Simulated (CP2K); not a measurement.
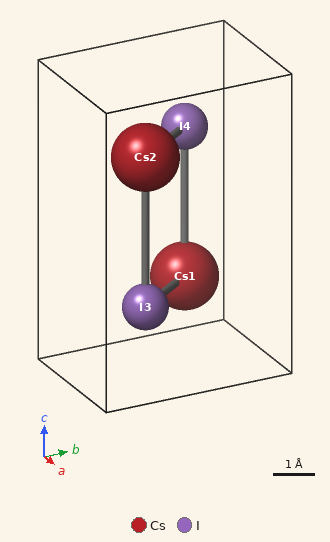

Fig. 1: The structure (ball-and-stick view of the cell of the calculation, seen slightly off an axis; atoms are numbered from 1 in the order of the input).

# Single-point calculation of CsI

The run: single-point calculation of CsI (4 atoms in the cell). Method and program: DFT, PBE, Gaussian and plane waves, basis SZV-MOLOPT-SR-GTH, GTH potentials (CP2K 2026.2).

The structure was built on a prototype by a generator. The geometry comes from this level: r2SCAN (a point of a series of volumes). It belongs to a series of runs on one base structure; here: volume -6%.

**The input**
```
&GLOBAL
 PROJECT run
 RUN_TYPE ENERGY_FORCE
 PRINT_LEVEL LOW
&END GLOBAL
&FORCE_EVAL
 METHOD QS
 STRESS_TENSOR ANALYTICAL
 &DFT
  BASIS_SET_FILE_NAME BASIS_MOLOPT
  POTENTIAL_FILE_NAME GTH_POTENTIALS
  &QS
   EXTRAPOLATION USE_GUESS
  &END QS
  &MGRID
   CUTOFF 350
   REL_CUTOFF 50
  &END MGRID
  &XC
   &XC_FUNCTIONAL PBE
   &END XC_FUNCTIONAL
  &END XC
  &KPOINTS
   SCHEME MONKHORST-PACK 5 5 3
   SYMMETRY F
   FULL_GRID F
  &END KPOINTS
  &SCF
   ADDED_MOS 10
   EPS_SCF 1e-6
   MAX_SCF 80
   &DIAGONALIZATION
   &END DIAGONALIZATION
   &MIXING
    METHOD BROYDEN_MIXING
    ALPHA 0.3
   &END MIXING
   &SMEAR
    METHOD FERMI_DIRAC
    ELECTRONIC_TEMPERATURE [K] 232
   &END SMEAR
   &PRINT
    &ITERATION_INFO
    &END ITERATION_INFO
   &END PRINT
  &END SCF
 &END DFT
 &SUBSYS
  &CELL
   A 6.49980277 0.00000000 0.00000000
   B -3.24990138 5.62899432 0.00000000
   C -0.00000000 -0.00000000 7.57360808
  &END CELL
  &COORD
   SCALED
   Cs 0.33333333 0.66666667 0.25000000
   Cs 0.66666667 0.33333333 0.75000000
   I 0.66666667 0.33333333 0.25000000
   I 0.33333333 0.66666667 0.75000000
  &END COORD
  &KIND Cs
   BASIS_SET SZV-MOLOPT-SR-GTH
   POTENTIAL GTH-PBE
  &END KIND
  &KIND I
   BASIS_SET SZV-MOLOPT-SR-GTH
   POTENTIAL GTH-PBE
  &END KIND
 &END SUBSYS
 &PRINT
  &STRESS_TENSOR
  &END STRESS_TENSOR
  &FORCES
  &END FORCES
 &END PRINT
&END FORCE_EVAL
```

Run as:
```bash
cp2k.psmp -i run.inp
```

**The program's output**
```
c5d6yp

 CP2K| version string:                                       CP2K version 2026.2
 CP2K|            -lib tblite libvori libbqb
 CP2K| Input file name                                                   run.inp

 GLOBAL| Force Environment number                                              1
 GLOBAL| Cholesky decomposition library                                ScaLAPACK
 GLOBAL| Direct generalized diagonalization requested                          F
 GLOBAL| Matrix multiplication library                                 ScaLAPACK

 GENERATE|  Preliminary Number of Bonds generated:                             0
 GENERATE|  Achieved consistency in connectivity generation.

 *******************************************************************************
 *******************************************************************************
 **                                                                           **
 **     #####                         ##              ##                      **
 **    ##   ##            ##          ##              ##                      **
 **   ##     ##                       ##            ######                    **
 **   ##     ##  ##   ##  ##   #####  ##  ##   ####   ##    #####    #####    **
 **   ##     ##  ##   ##  ##  ##      ## ##   ##      ##   ##   ##  ##   ##   **
 **   ##  ## ##  ##   ##  ##  ##      ####     ###    ##   ######   ######    **
 **    ##  ###   ##   ##  ##  ##      ## ##      ##   ##   ##       ##        **
 **     #######   #####   ##   #####  ##  ##  ####    ##    #####   ##        **
 **           ##                                                    ##        **
 **                                                                           **
 **                                                ... make the atoms dance   **
 **                                                                           **
 **                      J. Chem. Phys. 152, 194103 (2020)                    **
 **                                                                           **
 *******************************************************************************

 *** available. The full set of unoccupied MOs will be used. Use           ***
 *** 'ADDED_MOS -1' to always use all available MOs and to get rid of this ***
 *** warning.                                                              ***

 TOTAL NUMBERS AND MAXIMUM NUMBERS

  Total number of            - Atomic kinds:                                   2
                             - Atoms:                                          4
                             - Shell sets:                                     4
                             - Shells:                                        10
                             - Primitive Cartesian functions:                 22
                             - Cartesian basis functions:                     18
                             - Spherical basis functions:                     18

  Maximum angular momentum of- Orbital basis functions:                        1
                             - Local part of the GTH pseudopotential:          2
                             - Non-local part of the GTH pseudopotential:      4

 SCF PARAMETERS         Density guess:                                    ATOMIC
                        --------------------------------------------------------
                        max_scf:                                              80
                        max_scf_history:                                       0
                        max_diis:                                              4
                        --------------------------------------------------------
                        eps_scf:                                        1.00E-06
                        eps_scf_history:                                0.00E+00
                        eps_diis:                                       1.00E-01
                        eps_eigval:                                     1.00E-05
                        --------------------------------------------------------
                        level_shift [a.u.]:                             0.000000
                        added MOs                                         2    0
                        --------------------------------------------------------
                        Mixing method:                            BROYDEN_MIXING
                                                charge density mixing in g-space
                        --------------------------------------------------------
                        Smear method:                                FERMI_DIRAC
                        Electronic temperature [K]:                        232.0
                        Electronic temperature [a.u.]:                  7.35E-04
                        Accuracy threshold:                             1.00E-10
                        --------------------------------------------------------
                        No outer SCF

 Extrapolation method: initial_guess

 Number of electrons:                                                         32
 Number of occupied orbitals:                                                 16
 Number of molecular orbitals:                                                18

 Number of orbital functions:                                                 18
 Number of independent orbital functions:                                     18

 SCF WAVEFUNCTION OPTIMIZATION

  ------------------------------------------------------------------------------
     1 NoMix/Diag. 0.30E+00    0.3     0.78411614       -63.3493964615 -6.33E+01
     2 Broy./Diag. 0.30E+00    0.3     0.02365681       -62.5704203367  7.79E-01
     3 Broy./Diag. 0.30E+00    0.4     0.07784692       -63.2009055921 -6.30E-01
     4 Broy./Diag. 0.30E+00    0.4     0.00773353       -63.3119626689 -1.11E-01
     5 Broy./Diag. 0.30E+00    0.4     0.00570185       -63.3324434137 -2.05E-02
     6 Broy./Diag. 0.30E+00    0.4     0.00133292       -63.3325450921 -1.02E-04
     7 Broy./Diag. 0.30E+00    0.4     0.00059238       -63.3319185636  6.27E-04
     8 Broy./Diag. 0.30E+00    0.4     0.00005368       -63.3332372655 -1.32E-03
     9 Broy./Diag. 0.30E+00    0.4     0.00002871       -63.3348290434 -1.59E-03
    10 Broy./Diag. 0.30E+00    0.4     0.00000052       -63.3348833818 -5.43E-05

  *** SCF run converged in    10 steps ***

  Electronic density on regular grids:        -31.9999999956        0.0000000044
  Core density on regular grids:               31.9999999943       -0.0000000057
  Total charge density on r-space grids:       -0.0000000013
  Total charge density g-space grids:          -0.0000000013

  Overlap energy of the core charge distribution:               0.00000000000000
  Self energy of the core charge distribution:               -133.99502609259213
  Core Hamiltonian energy:                                     27.46943101761776
  Hartree energy:                                              54.40355134062636
  Exchange-correlation energy:                                -11.21283964747307
  Electronic entropic energy:                                  -0.00000000000000
  Fermi energy:                                                 0.09207604703647

  Total energy:                                               -63.33488338182108
  Total energy (extrapolated to T->0):                        -63.33488338182108

 ENERGY| Total FORCE_EVAL ( QS ) energy [hartree]            -63.334912572324583

 FORCES| Atomic forces [hartree/bohr]
 FORCES|   Atom     x               y               z               |f|
 FORCES|      1 -2.16415748E-09  1.23279752E-09  7.88465533E-16   2.49065600E-09
 FORCES|      2  2.16411377E-09 -1.23279101E-09 -4.31888719E-15   2.49061480E-09
 FORCES|      3  9.65791379E-09 -5.56023922E-09  1.20709465E-15   1.11441267E-08
 FORCES|      4 -9.65794869E-09  5.56023042E-09  2.41614358E-16   1.11441525E-08
 FORCES| Sum    -7.86086567E-14 -2.29690224E-15 -2.08171265E-15
 FORCES| Total atomic force                                       7.86697540E-14

 STRESS| Analytical stress tensor [bar]
 STRESS|                        x                   y                   z
 STRESS|      x        1.22098274807E+04  -1.07716526297E-02   8.05141869987E-11
 STRESS|      y       -1.07716526297E-02   1.22098150746E+04  -6.05947736281E-11
 STRESS|      z        8.05141869987E-11  -6.05947736281E-11   1.70843317398E+04
 STRESS| 1/3 Trace                                             1.38346580984E+04
 STRESS| Determinant                                           2.54692765922E+12

 STRESS| Eigenvectors and eigenvalues of the analytical stress tensor [bar]
 STRESS|                        1                   2                   3
 STRESS| Eigenvalues   1.22098088476E+04   1.22098337077E+04   1.70843317398E+04
 STRESS|      x           0.500482741872      0.865746513183      0.000000000000
 STRESS|      y           0.865746513183     -0.500482741872     -0.000000000000
 STRESS|      z           0.000000000000     -0.000000000000      1.000000000000
```

**Key numbers**

```csv
quantity,value
outcome,converged
space group (tolerance 0.01 Å),P6₃/mmc (194)
free energy,−1723.4308 eV
pressure,1.38 GPa
largest force (length of the vector),under 0.001 eV/Å
hardware,"2 threads of Arm Neoverse V2, 24 GiB of memory available, shared host"
wall time,4.5 s (CPU time 8.1 s)
peak memory,0.42 GiB
```
